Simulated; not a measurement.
# Calculations on PbO₂

Part 1: A change

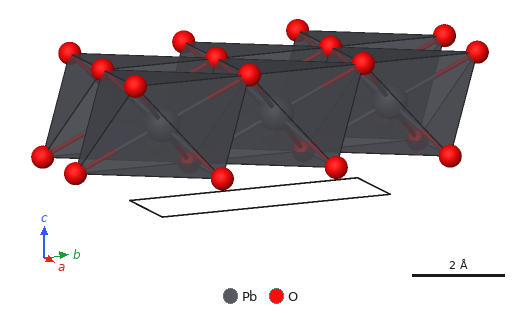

The starting point is a slab of composition PbO2 at its r2SCAN-relaxed geometry. Style: polyhedral. Shown: the 1 × 2 repeat of the cell, outlined in the plane, without the vacuum, slightly off an axis.

Level of theory: DFT, r2SCAN, plane waves, PAW. (plane-wave cutoff 500 eV; k-point mesh 12 × 12 × 1; occupations fixed; no spin polarisation)

Now this is done to it. The cell is strained by 0.0 % along the normal (+c) and −0.5 % across it (volume −1.0 %). The atoms were relaxed with r2SCAN under that strain, and this is a single point on that geometry.

Q: What does the calculation give for the changed structure?

A: The energy changes by less than 1 meV per atom. The forces stay under 0.01 eV/Å. The band gap goes from 1.73 to 1.80 eV. Near-neighbour distances before and after: O–Pb 2.206 → 2.201 Å. The space group stays P-3m1 (No. 164).

Part 2: A change

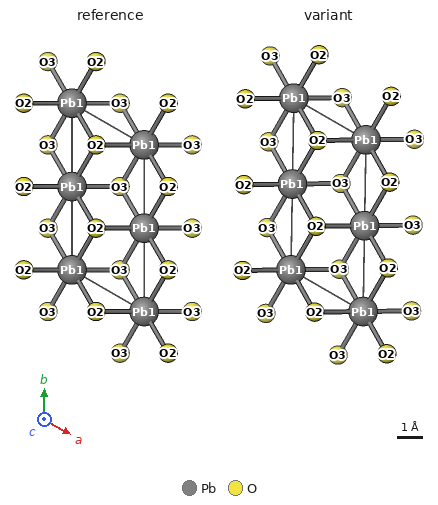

Left: a slab of composition PbO₂ at its r2SCAN-relaxed geometry. Right: the same structure after one change, at the same scale. The picture is a ball-and-stick view of the 1 × 2 repeat of the cell, outlined in the plane, without the vacuum, seen along the c axis.

Theory: DFT, HSE06, plane waves, PAW. Settings: plane-wave cutoff 420 eV; k-point mesh 6 × 6 × 1; occupations fixed; no spin polarisation.

Which change leads from the left to the right?

Answer. The cell is strained by +4.0 % within the plane and none across it (volume +4.0 %). The atoms were relaxed with r2SCAN under that strain, and this is a single point on that geometry.

And its effect?

Answer. Some distances before and after: O–Pb 2.206 → 2.204 to 2.270 Å. The space group (tolerance 0.01 Å) goes from P-3m1 (No. 164) to C2/m (No. 12). It costs 21.1 meV per atom. The largest forces, 0.34 eV/Å, act on O2 and O3; on O2 it points at 10° to the normal (−c side). The forces point along the displacements, not back (cosine 0.99). The band gap goes from 2.52 to 2.15 eV.

Part 3: Distortion

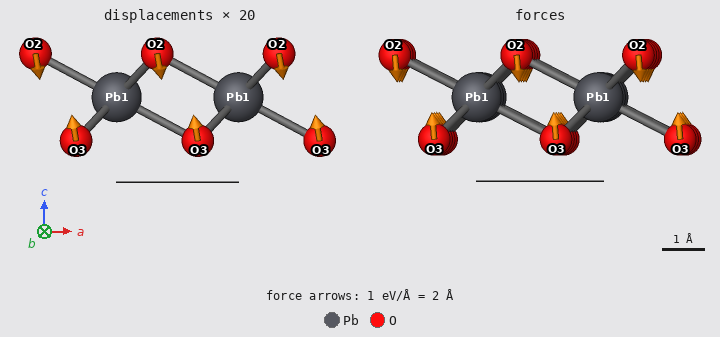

Left: a slab of composition PbO₂ at its r2SCAN-relaxed geometry, with orange arrows for the displacements applied to it (without the part that the change of the cell carries along). Right: the displaced structure with the computed forces. The picture is a ball-and-stick view of the 1 × 2 repeat of the cell, outlined in the plane, without the vacuum, seen along the b axis.

Level of theory: DFT, HSE06, plane waves, PAW. Set-up: plane-wave cutoff 420 eV; k-point mesh 6 × 6 × 1; occupations fixed; no spin polarisation.

> How do the forces relate to the distortion?

The cell is strained by +4.0 % within the plane and none across it (volume +4.0 %). The atoms were relaxed with r2SCAN under that strain, and this is a single point on that geometry. The energy rises by 21.1 meV per atom. The largest forces, 0.34 eV/Å, act on O2 and O3; on O2 it points at 10° to the normal (−c side). The forces point along the displacements, not back (cosine 0.99). Among the bonded contacts that change: O–Pb 2.206 → 2.204 to 2.270 Å. The space group (tolerance 0.01 Å) goes from P-3m1 (No. 164) to C2/m (No. 12).

Wall-clock times with 3 atoms in the input: r2SCAN single point (2 runs), 6.4 to 7.2 s each; HSE06 single point (2 runs), 71 s to 2.7 min each. They ran on 4 threads of Arm Neoverse V1. Launch command: `dft run input.yaml --threads 4 --pin off --max-ram 5529MiB --backend cpu --events-out ev --progress --plain --runs-dir out`. The times give a sense of scale, and aren't a controlled comparison. The hosts were shared, so the times are rough. The program was a development build.
